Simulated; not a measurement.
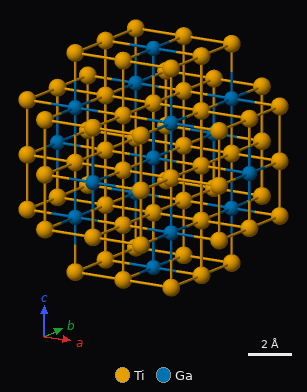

This is the input geometry for a relaxation of crystalline Ti₃Ga (a generated structure, set up in Im-3m) (coarse preliminary run). A ball-and-stick model of the conventional cell (2 times the calculation's cell), seen from a free direction. Lengths and directions refer to the drawn axes.

Computed with DFT PBE, scalar-relativistic, plane waves, PAW.

Input
```yaml
crystal:
  lattice:
    - [-2.64721441, 2.64721441, 2.64721441]
    - [2.64721441, -2.64721441, 2.64721441]
    - [2.64721441, 2.64721441, -2.64721441]
  atoms:
    - { symbol: Ti, position: [0.0, 0.5, 0.5] }
    - { symbol: Ti, position: [0.5, 0.0, 0.5] }
    - { symbol: Ti, position: [0.5, 0.5, 0.0] }
    - { symbol: Ga, position: [0.0, 0.0, 0.0] }
basis:
  ecutwfc: 420
kpoints:
  mp_grid: { grid: [4, 4, 4] }
hamiltonian:
  xc: pbe
scf:
  occupations: { method: gaussian, width: 0.1 }
  lower_state_search: "off"
output:
  forces: true
  stress: true
  eigenvalues: true
relax:
  adjacent_minimum: "off"
  f_tol: 0.04
  max_steps: 70
  cell: { stress_tol: 0.4 }
```

Run as
```bash
dft run input.yaml --threads 1 --pin off --max-ram 2560MiB --backend cpu --events-out ev --progress --plain --runs-dir out
```

Q: What does the optimiser find from here?

A: No atom moves by more than 0.005 Å relative to the cell. Cell: a = b = c 5.294 → 5.234 Å (−1.1 %). Volume −3.4 %. Among the contacts that change: Ti1–Ga4 2.647 → 2.617 Å, Ti1–Ti2 2.647 → 2.617 Å. The space group stays Im-3m (No. 229). After 1 accepted move (2 points after the start) the energy has fallen by 4.2 meV per atom. All forces vanish by symmetry, so only the cell relaxes. The pressure goes from −2.42 to 0.33 GPa. At 1 point the geometry stayed and the basis and grid were re-selected for the new cell (energy shift of 0.1 meV per atom at most each time). The run took 4.7 s on 1 thread of Intel(R) Xeon(R) Platinum 8259CL CPU @ 2.50GHz (Skylake/Cascade Lake), with other jobs on the host, peak memory 0.41 GiB.

Final geometry:

```
CELL_PARAMETERS angstrom
-2.61706 2.61706 2.61706
2.61706 -2.61706 2.61706
2.61706 2.61706 -2.61706
ATOMIC_POSITIONS crystal
Ti 0.00000 0.50000 0.50000
Ti 0.50000 0.00000 0.50000
Ti 0.50000 0.50000 0.00000
Ga 0.00000 0.00000 0.00000
```

The end point in the same view:

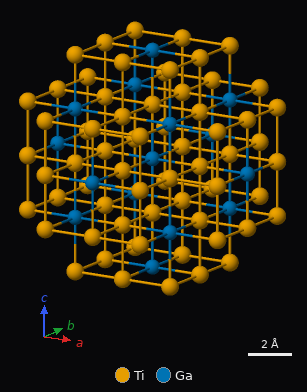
